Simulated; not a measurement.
Input file:

```
crystal:
  lattice:
    - [0.0, 2.6166084309, 2.6166084309]
    - [2.6166084309, 0.0, 2.6166084309]
    - [2.6166084309, 2.6166084309, 0.0]
  atoms:
    - { symbol: Mo, position: [0.0, 0.0, 0.0], spin: -0.56 }
    - { symbol: Se, position: [0.5, 0.5, 0.5] }
basis:
  ecutwfc: 420
kpoints:
  mp_grid: { grid: [14, 14, 14] }
hamiltonian:
  xc: pbe
scf:
  occupations: { method: gaussian, width: 0.1 }
output:
  forces: true
  stress: true
  eigenvalues: true
  populations: true
  write_density: true
  write_potential: true
  elf: true
  volumetric_format: npy
magnetization:
  spin_polarized: true
relax:
  adjacent_minimum: "off"
  f_tol: 0.01
  max_steps: 80
  cell: { stress_tol: 0.05 }
```

Run with:

```sh
dft run input.yaml --threads 1 --pin off --max-ram 2560MiB --backend cpu --events-out ev --progress --plain --runs-dir out
```

Below, planes, directions and counts refer to the conventional cell (a = 5.22 Å, b = 5.22 Å, c = 5.22 Å, α = 90.00°, β = 90.00°, γ = 90.00°).

The fields are those of the relaxed geometry.

Space group Fm-3m; started from the rock salt prototype, which need not be the ambient phase; the program warned that a starting moment wasn't kept; spin-polarised, but the moments vanished.

Level of theory: DFT PBE, scalar-relativistic, plane waves, PAW.

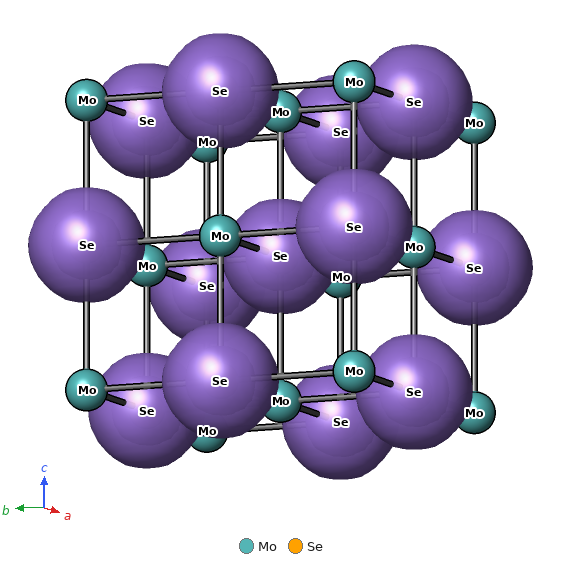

MoSe. Isosurface of the electron localisation function at 0.7 (purple), seen at an oblique angle. Only the valence region is drawn (cores and ρ < 0.01 e/Å³ removed). Sticks mark near contacts.

Core electrons are frozen (PAW), and the valence fields are smoothed inside the atomic spheres.

> Describe the localisation domains.

The ELF exceeds this value in four regions wrapped around Se (the valence shell of each), counted in one cell of 8 atoms. Regions shared between cells count once. Along the contacts the grid gives the following. Mo–Se (2.61 Å): the ELF is about 0.35 at the midpoint.

> Metal or insulator at this level of theory?

It has no gap at the Fermi level in this calculation; for some compounds with open d or f shells that is a failure of the functional, or of the magnetic order tried, and not a property.

Time and hardware: a run of the PBE cell relaxation behind this (2 atoms in its input) took 33 s (wall time) on one thread of Intel Xeon 6975P-C (Granite Rapids), with a peak memory of 0.49 GiB. The host was shared, so the time is rough. The program was a development build.
